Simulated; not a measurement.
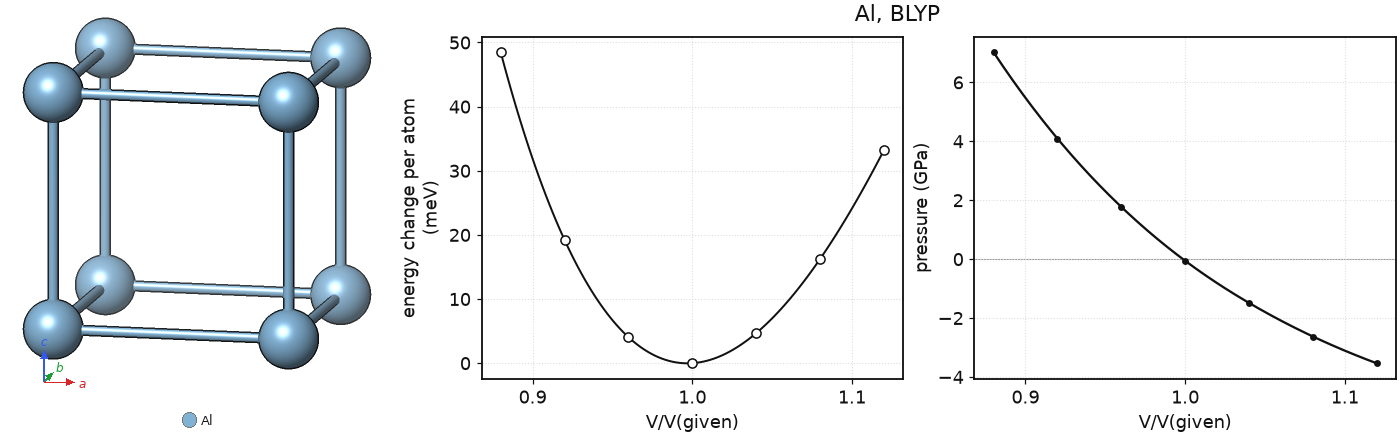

The plot gives the computed energy change per atom and pressure against V/V(given) for Al, space group Pm-3m (No. 221). The conventional cell is drawn beside the plot.

Cell as given: a = 2.788 Å, b = 2.788 Å, c = 2.788 Å, α = 90.00°, β = 90.00°, γ = 90.00°; 1 atom.

Calculation: plane-wave DFT, scalar-relativistic PAW made under PBE with cores redone for the functional, no dispersion; the given relaxed cell is scaled uniformly, energy at zero smearing counts from the unscaled cell, pressure at the given Fermi-Dirac smearing is positive in compression. Level: BLYP, no spin polarisation.

wave cutoff 420 eV; smearing width 0.1 eV; k mesh 13×13×13.

V(given) is 21.67 Å³/atom.

### Give the fitted equation-of-state parameters.

A third-order Birch–Murnaghan fit gives V0 = 21.61 Å³/atom, B0 = 40.8 GPa and B′ = 4.9.

### Read off the course of the pressure.

It falls from 7.02 GPa at V/V(given) 0.88 to −3.54 GPa at 1.12, and changes sign near 1.00.

Cost: 7 timed runs behind this (BLYP equation of state) took 0.55 to 0.71 s of wall time each (median 0.57 s), on 2 threads of Arm Neoverse V1. The hosts were shared, so the times are rough. The program was a development build.
